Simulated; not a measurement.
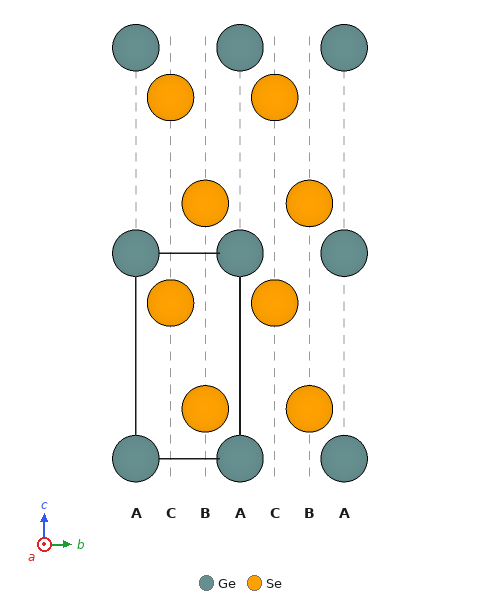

Projection along an edge of the hexagonal mesh, stacking direction c upwards. The dashed lines mark the three columns A (0, 0), B (1/3, 2/3) and C (2/3, 1/3). The sequence starts with the first layer at or above the cell's origin.

System GeSe2; source of the atomic positions: the input geometry of an electronic-structure calculation (not necessarily at equilibrium); the starting structure was generated, so it need not be a known form of this composition.

Question: List the layers of one repeat.

Answer: Ge(A) – Se(B) – Se(C) (three layers in 6.15 Å).

Question: How are the Se layers alone stacked?

Answer: Se layers alone: BC, the hexagonal close-packed type.

Question: Which positions between or in the Se layers do the other atoms fill?

Answer: Ge: one octahedral site (per hexagonal cell). One of the two gaps between Se layers is empty, 3.17 Å wide.

Question: What short polytype symbol fits?

Answer: Polytype symbol 1T, the symbol of a layered MX2 polytype (number of slabs in the repeat and lattice).

Heights of the layers:

| layer | atoms (column) | height (Å) | to next (Å) |
| --- | --- | --- | --- |
| 1 | Ge(A) | 0.00 | 1.49 |
| 2 | Se(B) | 1.49 | 3.17 |
| 3 | Se(C) | 4.66 | 1.49 |

Timing: the r2SCAN single point behind this (3 atoms in its input) took 3.7 s of wall time on 4 threads (processor not recorded). Launch command: `dft run input.yaml --threads 4 --pin off --max-ram 3686MiB --backend cpu --events-out ev --progress --plain --runs-dir out`. The program was a development build.
